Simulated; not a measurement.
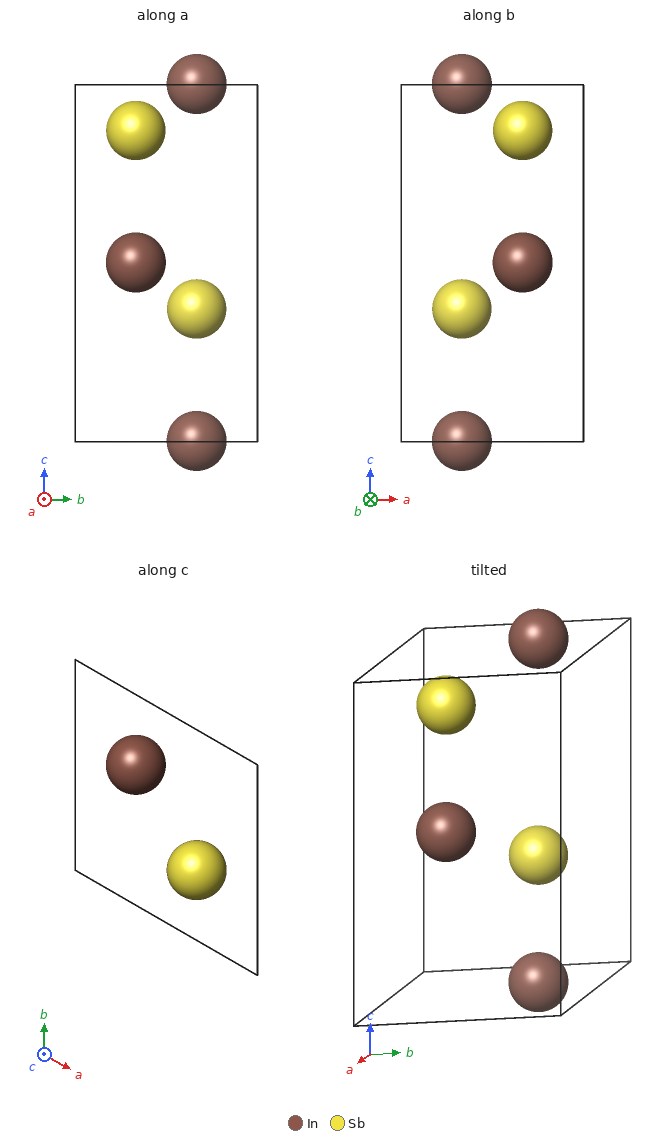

View along the a axis, along the b axis, along the c axis and slightly off an axis, drawn as a spheres-only model. One conventional unit cell is framed, with atoms on its boundary repeated.

Lattice parameters: a = 4.625 Å, b = 4.625 Å, c = 7.838 Å, α = 90.00°, β = 90.00°, γ = 120.00°. Put a along x and b in the xy plane.

Q: Transcribe the picture into a POSCAR file, with free fractional coordinates to two decimals.

A:
```
In Sb
1.0
     4.625    0.000    0.000
    -2.312    4.005    0.000
     0.000    0.000    7.838
In Sb
2 2
Direct
  0.3333 0.6667 0.00
  0.6667 0.3333 0.50
  0.3333 0.6667 0.37
  0.6667 0.3333 0.87
```

The cell started as a structure type filled with these elements by a generator (whether the compound takes this form wasn't checked). The cell was then strained or its atoms displaced on purpose. It was run through an electronic-structure code as a DFT input.

Cost: the run behind this (4 atoms in its input) needed 4.6 s on one NVIDIA H100 GPU, with 2 threads of AMD EPYC 7R13 (Zen 3). The host was shared with other jobs. The program was a development build.
